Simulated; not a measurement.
Single-point calculation of Ge105Si23 (part 2 of 2)

The same run, continued: Ge105Si23 (P1, 128 atoms in the cell); DFT, HSE06, PAW, plane waves; cutoff 420 eV, 1×1×1 k-mesh, Fermi–Dirac smearing of 0.01 eV. The structure was built on a prototype by a generator.

```
hybrid outer 2: dexx = +5.095e-5 eV, tail = 4.17e-7 eV, Δε = 2.96e-3 eV (about 5.64e-5 eV left of the loop's levels), ΔF = 6.77e-3 eV/Å (tail 9.10e-4)
NSCF: frozen V_eff on 1 k-points
hybrid SCF converged: 2 outer / 15 inner (+9 warm-up), last move |dexx| = 5.09e-5 eV, tail = 4.17e-7 eV
Stability not checked: this state was not tested for a lower state beside it, because the functional holds exact exchange (a hybrid, or Hartree-Fock), whose exchange loop this test does not read (fock_operator; see scf.lower_state_search)
Free energy (F): -465684.772558 eV
Harris-Foulkes:  -465684.772558 eV  (|F-HF|=2.43e-8)
Internal energy: -465684.772558 eV  (E = F + TS)
E sigma→0 (E₀):  -465684.772558 eV
Fermi energy:    8.343606 eV
--- Per-component energies (eV) ---
  E_band       = -19854.114636
  E_kinetic    = 12570.830175
  E_local      = -276364.230529  (includes V_loc(G=0)·N_el)
  E_nonlocal   = 44690.645036
  E_hartree    = 122296.105904
  E_xc         = -7419.009138
  E_vxc        = -6326.612487  (∫ρ·V_xc dr)
  E_exx        = -5855.740301  (= α·E_x^exact, valence–valence)
  E_paw        = -220012.849341  (= ΣΔE_a)
  E_vpaw       = -27305.481041  (= ΣTr[D̂ρ^β])
  E_aug_tail   = 0.033693  (compensation charges beyond the density's cutoff)
  E_ewald      = -135550.834324
  E_core_change = -39.723907  (= ΣΔE_core)
  E_smearing   = -0.000000  (= −TS)
  E_closure    = 0.000172  (closes the sum)
  Σ components = -465684.772558   (vs F -465684.772558, Δ=0.00e0)
--- Forces (eV/Å), atoms counted from 1 ---
  atom   1  Ge     0.02077501     0.01767160     0.01748979
  atom   2  Ge     0.05113160     0.02949121     0.03762224
  atom   3  Ge     0.01553445     0.02497413     0.00788801
  atom   4  Ge     0.02871063     0.01530553     0.02744569
  atom   5  Ge     0.01648413     0.02423525     0.03530204
  atom   6  Ge     0.01363583     0.00396244     0.02231527
  atom   7  Ge     0.04221761     0.00774838     0.00024756
  atom   8  Ge     0.01544992     0.01555945     0.02326001
  atom   9  Ge     0.02292250     0.01914571     0.02278389
  atom  10  Ge     0.04056290     0.04361432     0.01542599
  atom  11  Ge     0.02380598    -0.00427571    -0.00611245
  atom  12  Ge     0.01445837     0.03711946     0.02190720
  atom  13  Ge     0.00283548     0.03348229     0.03057012
  atom  14  Ge    -0.00776825     0.05335756     0.03756488
  atom  15  Ge    -0.03263331    -0.03409713    -0.01472762
  atom  16  Ge    -0.04639389    -0.01186620    -0.01381210
  atom  17  Ge    -0.02521927    -0.02912122    -0.02734819
  atom  18  Ge    -0.03769978    -0.02892059    -0.02366929
  atom  19  Ge    -0.02706870    -0.02941513     0.00481897
  atom  20  Ge    -0.02797833    -0.01311697    -0.00099466
  atom  21  Ge    -0.02129794    -0.05369751    -0.05403965
  atom  22  Ge    -0.01579559     0.02060533    -0.00759875
  atom  23  Ge    -0.02098729    -0.01584827    -0.04274165
  atom  24  Ge     0.01553237    -0.00335833    -0.00951002
  atom  25  Ge    -0.02125847    -0.01335415    -0.03604888
  atom  26  Ge     0.01597347     0.03442388     0.03761820
  atom  27  Ge    -0.03999225    -0.04018483    -0.00671413
  atom  28  Ge     0.04348709     0.03259358     0.01294094
  atom  29  Ge    -0.04520520    -0.03371710     0.00721402
  atom  30  Ge     0.04064064     0.04557251     0.05167369
  atom  31  Ge    -0.00886519    -0.02333790    -0.01584337
  atom  32  Ge     0.03802247    -0.00863598     0.02919485
  atom  33  Ge     0.03747648     0.02626691     0.02435105
  atom  34  Ge     0.01293433     0.02186818     0.02223846
  atom  35  Ge    -0.02366359    -0.02231086    -0.02523901
  atom  36  Ge     0.04260618     0.01493114     0.03804198
  atom  37  Ge     0.00317909     0.04624580     0.03050775
  atom  38  Ge     0.02450867     0.01148201     0.03188198
  atom  39  Ge     0.01797665     0.03921725    -0.02042617
  atom  40  Ge     0.00670988    -0.00816888     0.00380061
  atom  41  Ge     0.00900246    -0.01595245     0.01921443
  atom  42  Ge     0.02984432     0.03940897     0.03388636
  atom  43  Ge    -0.01134641    -0.01216898    -0.01967217
  atom  44  Ge    -0.00179779    -0.01542926    -0.04493011
  atom  45  Ge    -0.03458011    -0.01377189    -0.02317386
  atom  46  Ge    -0.02085176    -0.02463093    -0.01491133
  atom  47  Ge     0.02181130    -0.00769929    -0.00413165
  atom  48  Ge    -0.03975379    -0.01035765    -0.04351640
  atom  49  Ge    -0.03823905    -0.01421499    -0.04308205
  atom  50  Ge    -0.00362153    -0.00570880    -0.02112818
  atom  51  Ge    -0.00730494    -0.01178032    -0.00240379
  atom  52  Ge    -0.02526576    -0.03703194     0.02258969
  atom  53  Ge    -0.00137219    -0.02435977    -0.03243219
  atom  54  Ge    -0.00321268    -0.00259717     0.00454434
  atom  55  Ge     0.03169835     0.02857760     0.05099858
  atom  56  Ge     0.05731633     0.04050369     0.01259018
  atom  57  Ge    -0.01474175    -0.02197771    -0.00837682
  atom  58  Ge     0.01524851     0.04655918     0.02923336
  atom  59  Ge     0.04420349     0.04463541     0.01911875
  atom  60  Ge     0.01056407    -0.01799707    -0.00035560
  atom  61  Ge     0.00609239     0.00809447    -0.02112283
  atom  62  Ge    -0.01685365     0.02215899     0.01854490
  atom  63  Ge     0.00008401    -0.03035112     0.00930211
  atom  64  Ge     0.04235474     0.03065870     0.02394048
  atom  65  Ge     0.03119379     0.07985924     0.03061194
  atom  66  Ge     0.00717759    -0.00654457    -0.00681610
  atom  67  Ge     0.01274215     0.01465946     0.00745752
  atom  68  Ge     0.03485361     0.01741791     0.02062143
  atom  69  Ge    -0.00280664     0.00546714     0.01141452
  atom  70  Ge    -0.03974355     0.00692213    -0.04276510
  atom  71  Ge    -0.03510642    -0.04136424    -0.03359890
  atom  72  Ge     0.00399836    -0.01702324     0.01885490
  atom  73  Ge    -0.00794255    -0.04367134    -0.05016872
  atom  74  Ge    -0.03035401    -0.02644195    -0.01986440
  atom  75  Ge     0.00124479    -0.04116470    -0.03465612
  atom  76  Ge    -0.00830836    -0.07957957    -0.03754619
  atom  77  Ge    -0.00315598    -0.00150586    -0.00543509
  atom  78  Ge    -0.02438213    -0.00956741    -0.01762445
  atom  79  Ge     0.03891743     0.03422917     0.01920778
  atom  80  Ge     0.02463482     0.02345238     0.02475721
  atom  81  Ge     0.02145492     0.00910780     0.01908312
  atom  82  Ge     0.04875188     0.04284828     0.02971000
  atom  83  Ge    -0.00196469     0.01382098     0.01080762
  atom  84  Ge     0.01339774     0.00586260     0.00478591
  atom  85  Ge     0.02756758     0.06674033     0.06327653
  atom  86  Ge    -0.02766037    -0.00624297    -0.02284849
  atom  87  Ge     0.05500913     0.00601541     0.04312232
  atom  88  Ge     0.01065198     0.05943361     0.05601476
  atom  89  Ge     0.03847290     0.02996361     0.03491961
  atom  90  Ge     0.03833116     0.04385474     0.04452758
  atom  91  Ge     0.00463278    -0.01862155     0.01345620
  atom  92  Ge    -0.01885957    -0.00821718    -0.02544056
  atom  93  Ge    -0.00870204     0.00846399    -0.02327901
  atom  94  Ge    -0.03427064    -0.02726642    -0.02850268
  atom  95  Ge    -0.02574399     0.01001315     0.00590443
  atom  96  Ge    -0.00277950    -0.00302429     0.00143308
  atom  97  Ge    -0.00058061     0.00763460    -0.00832684
  atom  98  Ge     0.00617391     0.00478502     0.00061663
  atom  99  Ge    -0.05325469    -0.01441547    -0.00309948
  atom 100  Ge     0.01050313     0.01419633     0.01251240
  atom 101  Ge    -0.03189263    -0.04059164    -0.01786887
  atom 102  Ge    -0.00452503    -0.06062627    -0.03555741
  atom 103  Ge    -0.05244039    -0.01574477    -0.01583501
  atom 104  Ge    -0.02904796    -0.00228129    -0.00442263
  atom 105  Ge    -0.00539404    -0.02853304    -0.02064758
  atom 106  Si     0.01723594     0.04989712     0.03767932
  atom 107  Si     0.04429050     0.05287090     0.02441390
  atom 108  Si    -0.03150795    -0.06792667    -0.04381076
  atom 109  Si     0.01393811     0.01080679    -0.00661967
  atom 110  Si     0.04053963     0.07608650     0.02422417
  atom 111  Si    -0.03431985    -0.01584072    -0.02590787
  atom 112  Si    -0.03418375    -0.03065208     0.01168258
  atom 113  Si    -0.01564429    -0.06745444    -0.05063697
  atom 114  Si    -0.01303452    -0.00443111    -0.00403973
  atom 115  Si    -0.01016996    -0.03168800    -0.04508639
  atom 116  Si    -0.01535891    -0.03484248    -0.03865548
  atom 117  Si    -0.00488090    -0.01637242     0.00523369
  atom 118  Si    -0.02466051    -0.03450264    -0.03141416
  atom 119  Si    -0.03537780    -0.01562950    -0.03340752
  atom 120  Si    -0.01706499    -0.02660656    -0.01783194
  atom 121  Si    -0.00499880     0.00672988     0.02099272
  atom 122  Si    -0.04358228    -0.04458303    -0.04340379
  atom 123  Si    -0.05702933    -0.05764373    -0.04130402
  atom 124  Si     0.02512327     0.02782262    -0.00197550
  atom 125  Si     0.02425368     0.02091765     0.02913832
  atom 126  Si    -0.01222905     0.03590812    -0.00264070
  atom 127  Si    -0.02207568    -0.04197018    -0.02787410
  atom 128  Si    -0.02505484    -0.04323936    -0.01155713
  max |Σ_I F_I| component: 2.48e-5 eV/Å
--- Band table (eV) ---
  k-point 0: bands = ["-20.0070", "-20.0045", "-20.0023", "-20.0014", "-20.0008", "-20.0003", "-19.9997", "-19.9997", "-19.9989", "-19.9975", ... 728 levels left out ..., "5.6989", "5.7086", "5.7352", "5.7443", "6.1533", "6.1849", "6.1899", "6.2106", "6.2237", "6.2315", "6.2445", "6.2561", "6.2738", "6.2766", "6.3057", "6.3140", "6.3362", "6.3526", "6.3686", "6.3712", "6.3809", "6.3997", "6.4088", "6.4252", "6.8145", "6.8319", "6.8413", "6.8568", "6.8785",
      "6.8988", "6.9130", "6.9315", "6.9420", "6.9536", "6.9594", "6.9856", "6.9944", "7.0058", "7.0171", "7.0220", "7.8257", "7.8325", "7.8503", "8.8354", "8.8601", "8.9460", "8.9608", "9.0450", "9.0811", "9.1129", "9.1249", "9.1398", "9.2187", "9.3090", "9.3441", "9.3758", "9.3979", "9.4059", "9.4201", "9.4329", "9.4480", "9.4630", "9.4874", "9.4955", "9.5134", "9.5429", "9.5519", "9.5815", "9.7256",
      "9.7282", "9.7392", "9.7846", "9.7986", "9.8046", "9.8367", "9.8405", "9.8521", "9.8667", "9.8846", "9.9013", "9.9146", "9.9196", "9.9470", "9.9486", "9.9665", "9.9800", "9.9937", "10.0236", "10.0408", "10.0583", "10.0715", "10.0851", "10.5442", "10.5500", "10.5733", "10.5886", "10.6041", "10.6289", "10.6534", "10.6676", "10.6696", "10.7266", "10.7399", "10.7546", "11.0714", "11.0780", "11.0870", "11.3724", "11.4015",
      "11.4255", "11.4441", "11.5015", "11.5436", "12.0344", "12.0498", "12.0593", "12.0834", "12.0984", "12.1133", "12.1488", "12.1535", "12.1553", "12.1713", "12.1786", "12.1923", "12.2103", "12.2134", "12.2392", "12.2418", "12.2515", "12.2594", "12.2759", "12.2959", "12.3041", "12.3085", "12.3270", "12.3592", "12.7930", "12.8204", "12.8441", "12.8627", "12.8711", "12.8773", "12.8853", "12.8965", "12.9095", "12.9358", "12.9454", "12.9521",
      "12.9611", "12.9689", "12.9793", "12.9908", "12.9983", "13.0154", "13.0229", "13.0337", "13.0448", "13.0638", "13.0675", "13.0790", "13.0934", "13.1016", "13.1065", "13.1116", "13.1190", "13.1338", "13.1527", "13.1576", "13.1723", "13.1739", "13.1957", "13.1980", "13.2122", "13.2175", "13.2298", "13.2313", "13.2477", "13.2516", "13.2723", "13.2748", "13.2887", "13.3083", "13.3166", "13.3395", "13.4401", "13.4661", "13.4807", "13.4823",
      "13.5021", "13.5066", "13.5192", "13.5256", "13.5346", "13.5493", "13.5612", "13.5699", "13.6272", "13.6627", "13.6799"]
--- Löwdin populations: 128 sites ---
  site symbol       q [e]
     0     Ge     13.9797
     1     Ge     14.0163
     2     Ge     13.9798
     3     Ge     13.9792
     4     Ge     13.9952
     5     Ge     13.9793
     6     Ge     13.9768
     7     Ge     13.9949
     8     Ge     13.9805
     9     Ge     14.0470
    10     Ge     13.9759
    11     Ge     13.9975
    12     Ge     13.9956
    13     Ge     13.9936
    14     Ge     13.9800
    15     Ge     13.9783
    16     Ge     13.9765
    17     Ge     13.9810
    18     Ge     13.9974
    19     Ge     13.9803
    20     Ge     14.0150
    21     Ge     13.9776
    22     Ge     13.9797
    23     Ge     13.9766
    24     Ge     13.9775
    25     Ge     13.9948
    26     Ge     13.9999
    27     Ge     13.9968
    28     Ge     13.9946
    29     Ge     14.0156
    30     Ge     13.9972
    31     Ge     13.9771
    32     Ge     13.9772
    33     Ge     13.9975
    34     Ge     13.9970
    35     Ge     13.9946
    36     Ge     13.9756
    37     Ge     13.9958
    38     Ge     14.0124
    39     Ge     14.0148
    40     Ge     13.9765
    41     Ge     13.9975
    42     Ge     13.9970
    43     Ge     13.9782
    44     Ge     13.9987
    45     Ge     13.9765
    46     Ge     13.9778
    47     Ge     13.9972
    48     Ge     13.9941
    49     Ge     13.9749
    50     Ge     13.9968
    51     Ge     14.0106
    52     Ge     13.9791
    53     Ge     13.9778
    54     Ge     13.9977
    55     Ge     13.9959
    56     Ge     13.9962
    57     Ge     14.0132
    58     Ge     13.9973
    59     Ge     13.9983
    60     Ge     14.0137
    61     Ge     13.9769
    62     Ge     13.9976
    63     Ge     13.9970
    64     Ge     14.0134
    65     Ge     13.9956
    66     Ge     13.9755
    67     Ge     13.9800
    68     Ge     13.9791
    69     Ge     13.9765
    70     Ge     13.9971
    71     Ge     13.9757
    72     Ge     13.9968
    73     Ge     13.9957
    74     Ge     13.9732
    75     Ge     14.0121
    76     Ge     13.9787
    77     Ge     13.9772
    78     Ge     13.9962
    79     Ge     13.9965
    80     Ge     13.9777
    81     Ge     14.0150
    82     Ge     13.9783
    83     Ge     13.9786
    84     Ge     14.0130
    85     Ge     13.9955
    86     Ge     13.9961
    87     Ge     14.0124
    88     Ge     14.0129
    89     Ge     14.0150
    90     Ge     13.9752
    91     Ge     13.9769
    92     Ge     13.9809
    93     Ge     13.9758
    94     Ge     13.9774
    95     Ge     13.9829
    96     Ge     14.0141
    97     Ge     13.9808
    98     Ge     13.9778
    99     Ge     13.9985
   100     Ge     13.9965
   101     Ge     13.9957
   102     Ge     13.9736
   103     Ge     13.9794
   104     Ge     13.9949
   105     Si      3.9326
   106     Si      3.9318
   107     Si      3.9164
   108     Si      3.9152
   109     Si      3.9144
   110     Si      3.8956
   111     Si      3.8946
   112     Si      3.9118
   113     Si      3.9152
   114     Si      3.8945
   115     Si      3.8964
   116     Si      3.9141
   117     Si      3.8964
   118     Si      3.8948
   119     Si      3.8950
   120     Si      3.9145
   121     Si      3.9125
   122     Si      3.9131
   123     Si      3.8958
   124     Si      3.8960
   125     Si      3.9140
   126     Si      3.8952
   127     Si      3.9325
  spilling = 0.001950 (of n_electrons = 1562.000000)
```

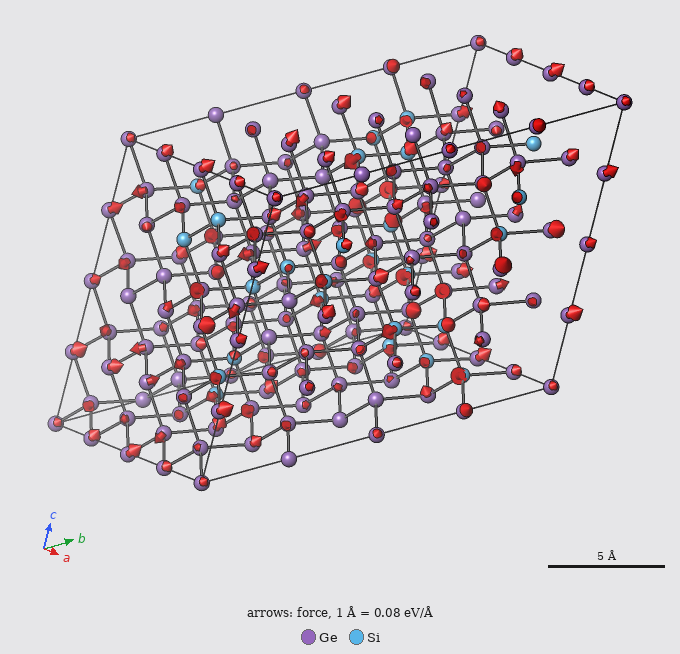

*Forces on the atoms as red arrows (ball-and-stick view of the cell of the calculation, seen slightly off an axis); the smallest are left out.*

The largest act on Ge85 (0.10 eV/Å); Ge65 (0.09 eV/Å); Si110, Si123 (0.09 eV/Å); Ge76 (0.09 eV/Å), among others. Atoms are counted from 1 in the order of the input and aren't labelled in the picture. 

Results in brief:

| quantity | value |
| --- | --- |
| outcome | converged |
| space group (tolerance 0.01 Å) | P1 (1) |
| electrons treated | 1562 |
| free energy | −465684.7726 eV |
| Fermi energy | 8.344 eV |
| largest force (length of the vector) | 0.096 eV/Å |
| hardware | 1 × NVIDIA GB300 Max-Q, 8 threads of Arm Neoverse-V2, 125 GiB of memory available, shared host |
| wall time | 3.6 min (CPU time 17 min) |
| peak memory | 14 GiB |

Notes:

The k-point mesh may be coarse for a cell of this size, so the results may not be converged.
